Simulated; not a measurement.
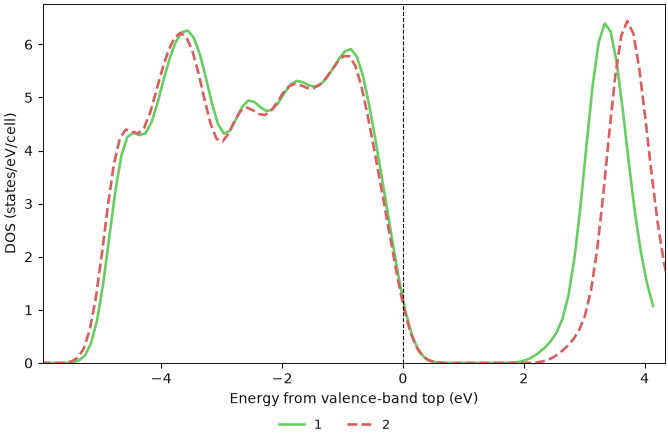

Total densities of states of HfTiO4, space group I-4m2 (No. 119), 6 atoms in the primitive cell, relaxed with r2SCAN (a = 3.889 Å, c = 10.081 Å (tetragonal axes)), by two methods on the same cell. The DOS curves are built from the levels of the k mesh with Gaussians 0.55 eV wide, which also blur the band edges; ripples of that width can come from the mesh. Each is counted from its own valence-band top.

Which curve is which? The methods: PBE, r2SCAN.

1 is PBE; 2 is r2SCAN. PBE gives a gap of 2.27 eV and r2SCAN gives a gap of 2.63 eV.

Settings. PBE: built-in PAW set, no spin polarisation, no spin-orbit coupling, 10×10×10 k mesh, 420 eV cutoff, Fermi-Dirac smearing of 0.02 eV. r2SCAN: built-in PAW set, no spin polarisation, no spin-orbit coupling, 10×10×10 k mesh, 500 eV cutoff, fixed occupations.

Gaps are the smallest over all k points computed. The cell is at 5 GPa in PBE and 0 GPa in r2SCAN. Spin-orbit coupling is left out, which matters for Hf. LDA, GGA and most meta-GGA functionals understate gaps. The cell was built by a generator and needn't be a form met in nature. r2SCAN: the PAW data sets were made with another functional.

Wall-clock times with 6 atoms in the input: PBE band structure, 14 s; r2SCAN single point, 20 s. They ran on 4 threads of Arm Neoverse V2. The times give a sense of scale, and aren't a controlled comparison. The hosts were shared with other jobs. The program was a development build.
